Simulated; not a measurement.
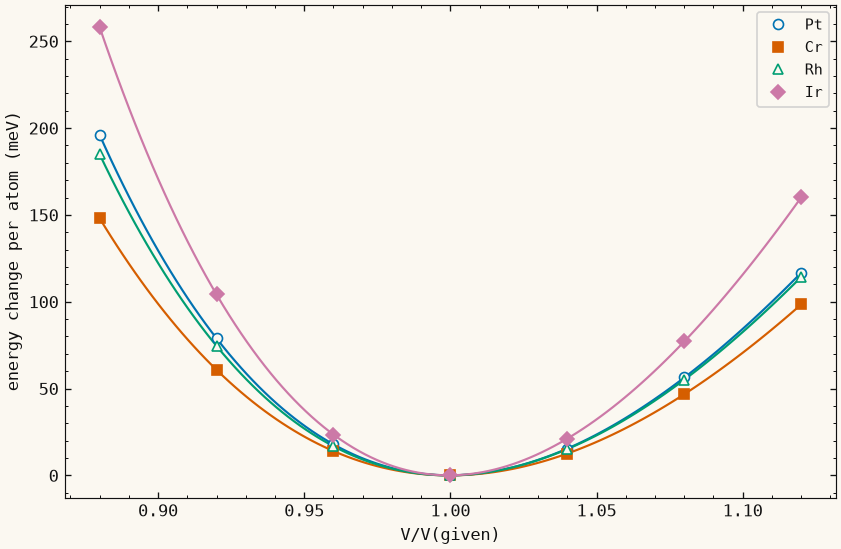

The picture above shows the energy change per atom against V/V(given), with one curve for each element, for Cr, Ir, Pt and Rh (all in space group Fm-3m (No. 225)).

Computed with an electronic-structure code: plane-wave DFT, scalar-relativistic PAW made under PBE with cores redone for the functional, no dispersion; the given relaxed cell is scaled uniformly, energy at zero smearing counts from the unscaled cell, pressure at the given Fermi-Dirac smearing is positive in compression. Level: BLYP, spin-polarised.

- wave cutoff: 420 eV
- smearing width: 0.05 eV

Settings that differ: Pt: k mesh 22×22×22; Cr: k mesh 24×24×24; Rh: k mesh 23×23×23; Ir: k mesh 22×22×22; V(given) differs: Pt 16.62 Å³/atom, Cr 12.26 Å³/atom, Rh 14.82 Å³/atom, Ir 15.25 Å³/atom.

Cost: 28 timed runs behind this (BLYP equation of state) took 2.7 to 16 s of wall time each (median 3.2 s), on 2 to 4 threads (processor not recorded). The program was a development build.
